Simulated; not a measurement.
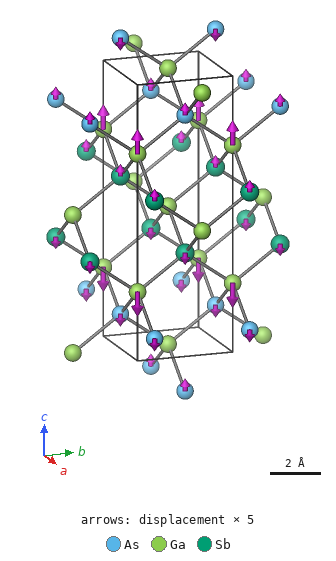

A relaxation of crystalline Ga2SbAs (a generated structure, set up in P-4m2). The starting structure is drawn; purple arrows show the displacements (the part carried along by the change of the cell is left out), 5 times their true length.

Style: ball-and-stick. Shown: the cell of the calculation, slightly off an axis.

Theory: DFT, PBE, plane waves, PAW.

Input
```yaml
crystal:
  lattice:
    - [4.053987174, 0.0, 0.0]
    - [0.0, 4.053987174, 0.0]
    - [0.0, 0.0, 11.4664072862]
  atoms:
    - { symbol: As, position: [0.5, 0.0, 0.125] }
    - { symbol: Ga, position: [0.5, 0.5, 0.0] }
    - { symbol: As, position: [0.0, 0.5, 0.875] }
    - { symbol: Ga, position: [0.0, 0.0, 0.75] }
    - { symbol: Sb, position: [0.5, 0.0, 0.625] }
    - { symbol: Ga, position: [0.5, 0.5, 0.5] }
    - { symbol: Sb, position: [0.0, 0.5, 0.375] }
    - { symbol: Ga, position: [0.0, 0.0, 0.25] }
kpoints:
  mp_grid: { grid: [6, 6, 2] }
hamiltonian:
  xc: pbe
scf:
  occupations: { method: fermi_dirac, width: 0.02 }
relax:
  f_tol: 0.005
  cell: {}
output:
  write_density: true
  write_potential: true
  elf: true
  volumetric_format: npy
```

Launched with:
```bash
dft run input.yaml --threads 4 --pin off --max-ram 6451MiB --backend cpu --events-out ev --progress --plain --runs-dir out
```

**Atoms of which element are displaced furthest, and by how much?**

Gallium: up to 0.21 Å, against 0.11 Å for arsenic.

**Describe the change and its energy.**

The largest moves relative to the cell, 0.21 Å, are those of Ga4 and Ga8. Ga4 goes along +c. Largest moves by element: Ga 0.21 Å, As 0.11 Å, Sb 0.10 Å. The drawn cell changes as follows: a = b 4.054 → 4.239 Å (+4.6 %), c 11.466 → 11.934 Å (+4.1 %); the volume changes by +13.8 %. Near-neighbour distances that change, for instance: Ga4–Sb5 2.483 → 2.655 Å, Ga6–Sb7 2.483 → 2.651 Å, As1–Ga2 2.483 → 2.532 Å. Bond angles that change, for instance: Ga2–As1–Ga2 109.5° → 113.6°, As1–Ga8–As1 109.5° → 113.6°, Sb7–Ga8–Sb7 109.5° → 105.9°. The space group stays P-4m2 (No. 115). The energy falls by 125 meV per atom in 4 accepted moves (5 points after the start). Largest force component: 1.6 eV/Å at the start, 0.00057 eV/Å at the end. The pressure goes from 9.75 to 0.01 GPa. The SCF was repeated once at an unchanged geometry on a basis and grid sized afresh for the cell, which shifted the energy by 0.8 meV per atom at most. The run took 37 s on 4 threads of Arm Neoverse V2, with other jobs on the host, peak memory 0.74 GiB.
